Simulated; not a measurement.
System: ZrHg₃, space group Pm-3m (No. 221) (cell built by us, not taken from a database).

Input of the run:
```
crystal:
  lattice:
    - [4.3611656935, 0.0, 0.0]
    - [0.0, 4.3611656935, 0.0]
    - [0.0, 0.0, 4.3611656935]
  atoms:
    - { symbol: Zr, position: [0.0, 0.0, 0.0] }
    - { symbol: Hg, position: [0.0, 0.5, 0.5] }
    - { symbol: Hg, position: [0.5, 0.5, 0.0] }
    - { symbol: Hg, position: [0.5, 0.0, 0.5] }
basis:
  ecutwfc: 420
  ecutrho_ratio: 4
kpoints:
  mp_grid: { grid: [8, 8, 8] }
hamiltonian:
  xc: pbesol
scf:
  occupations: { method: gaussian, width: 0.15 }
output: {}
phonons:
  method: fd
  supercell: [2, 2, 2]
  qpath:
    path:
      - [[0.0, 0.0, 0.0], [0.0, 0.5, 0.0], [0.5, 0.5, 0.0], [0.0, 0.0, 0.0], [0.5, 0.5, 0.5], [0.0, 0.5, 0.0]]
      - [[0.5, 0.5, 0.5], [0.5, 0.5, 0.0]]
    npoints: 6
  temperatures: { t_min: 0, t_max: 1000, t_step: 100 }
```

Run as:
```bash
dft run input.yaml --threads 4 --pin off --max-ram 8192MiB --backend cpu --events-out ev --progress --plain --runs-dir out
```

How it was computed, with an electronic-structure code: plane-wave density functional theory, PAW datasets, Gaussian smearing 0.15 eV: harmonic lattice thermodynamics at fixed volume from displacements in the supercell given; kB is Boltzmann's constant. Level: PBEsol, no spin polarisation.

```
            setting      value
            PAW set     soft_2
        wave cutoff     420 eV
k mesh of unit cell      8×8×8
          supercell  (2, 2, 2)
```

What does the calculation give for the phonon free energy and phonon entropy against temperature? The temperature takes the values 100, 200, 300, 400, 500, 600, 700, 800, 900, 1000 K.

The phonon free energy falls from 4 meV/atom at temperature 100 K to −573 meV/atom at 1000 K. The phonon entropy rises from 2.940 kB/atom at temperature 100 K to 9.650 kB/atom at 1000 K. The zero point phonon energy is 15.5 meV/atom.

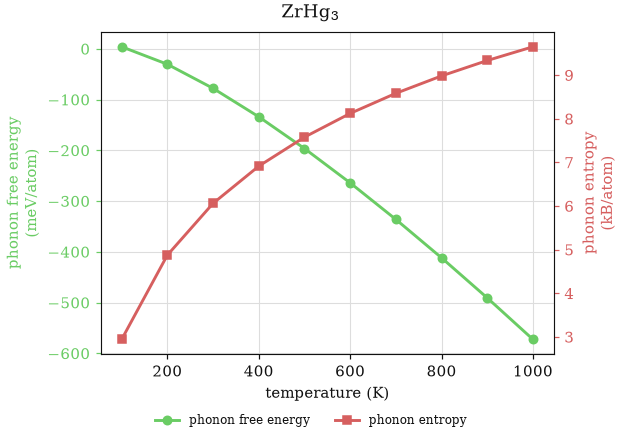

Note: a metal or a gap under 0.1 eV, low and unstable modes depend on mesh and smearing.

Run time: the PBEsol phonon run behind this needed 5.5 min of wall time on 4 threads of Arm Neoverse V1, with a peak memory of 6.5 GiB. The host was shared with other jobs. The program was a development build.
